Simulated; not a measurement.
System: In₈SbAs₇.

Input file:

```
crystal:
  lattice:
    - [-6.1454980374, 0.0, 6.1454980374]
    - [-6.1454980374, -6.1454980374, 0.0]
    - [0.0, -6.1454980374, 6.1454980374]
  atoms:
    - { symbol: In, position: [-0.004437948, 0.513313844, -0.004437948] }
    - { symbol: In, position: [-0.004437948, -0.004437948, -0.004437948] }
    - { symbol: In, position: [-0.0010124437, 0.5003374812, 0.5003374812] }
    - { symbol: In, position: [-0.004437948, -0.004437948, 0.513313844] }
    - { symbol: In, position: [0.5003374812, 0.5003374812, -0.0010124437] }
    - { symbol: In, position: [0.513313844, -0.004437948, -0.004437948] }
    - { symbol: In, position: [0.5003374812, 0.5003374812, 0.5003374812] }
    - { symbol: In, position: [0.5003374812, -0.0010124437, 0.5003374812] }
    - { symbol: Sb, position: [0.125, 0.125, 0.125] }
    - { symbol: As, position: [0.1254848123, 0.6245151877, 0.1254848123] }
    - { symbol: As, position: [0.1254848123, 0.1254848123, 0.6245151877] }
    - { symbol: As, position: [0.1254848123, 0.6245151877, 0.6245151877] }
    - { symbol: As, position: [0.6245151877, 0.1254848123, 0.1254848123] }
    - { symbol: As, position: [0.6245151877, 0.6245151877, 0.1254848123] }
    - { symbol: As, position: [0.6245151877, 0.1254848123, 0.6245151877] }
    - { symbol: As, position: [0.625, 0.625, 0.625] }
basis:
  ecutwfc: 420
kpoints:
  mp_grid: { grid: [6, 6, 6] }
hamiltonian:
  xc: pbesol
scf:
  occupations: { method: gaussian, width: 0.1 }
output:
  forces: true
  stress: true
  eigenvalues: true
  write_density: true
  write_potential: true
  elf: true
  volumetric_format: npy
relax:
  adjacent_minimum: "off"
  f_tol: 0.005
  max_steps: 80
  cell: { stress_tol: 0.05 }
```

Run with:

```sh
dft run input.yaml --threads 4 --pin off --max-ram 10240MiB --backend cpu --events-out ev --progress --plain --runs-dir out
```

Below, planes, directions and counts refer to the conventional cell (a = 12.29 Å, b = 12.29 Å, c = 12.29 Å, α = 90.00°, β = 90.00°, γ = 90.00°).

The fields are those of the relaxed geometry.

Space group F-43m; a generated structure, not necessarily the stable one.

These are results of an electronic-structure code, DFT PBEsol, scalar-relativistic, plane waves, PAW, not measurements.

What will maps of the valence pseudo-density and electron localisation function show?

Answer. In–As (2.63 Å): ρ at the midpoint is about 0.41 e/Å³; the ELF peaks at about 0.75 between the atoms.
In–Sb (2.75 Å): ρ at the midpoint is about 0.39 e/Å³; the ELF peaks at about 0.65 between the atoms.

Metal or insulator at this level of theory?

Answer. It has no gap at the Fermi level at this level of theory.

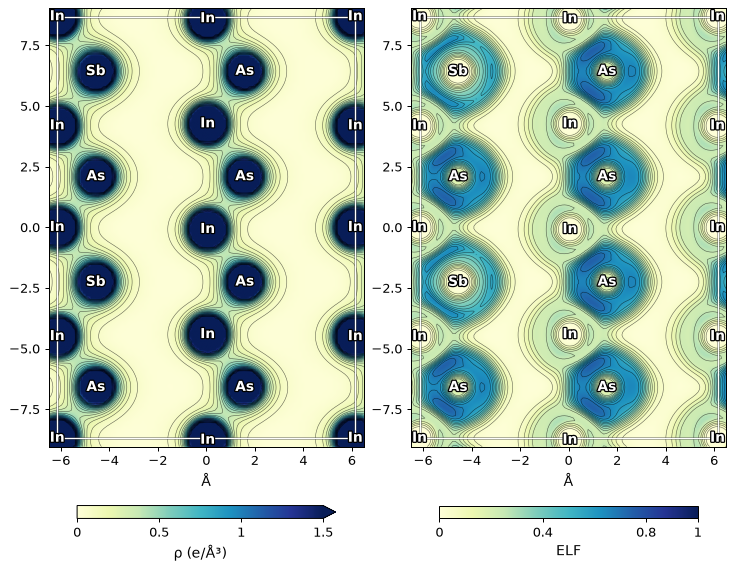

Computed valence pseudo-density and electron localisation function on the (011) plane of the conventional cell, in this order. 

Core electrons are frozen (PAW), and the valence fields are smoothed inside the atomic spheres.

Timing: a run of the PBEsol cell relaxation behind this (16 atoms in its input) took 4.3 min of wall time on 4 threads of Arm Neoverse N1, with a peak memory of 2 GiB. The host was shared with other jobs. The program was a development build.
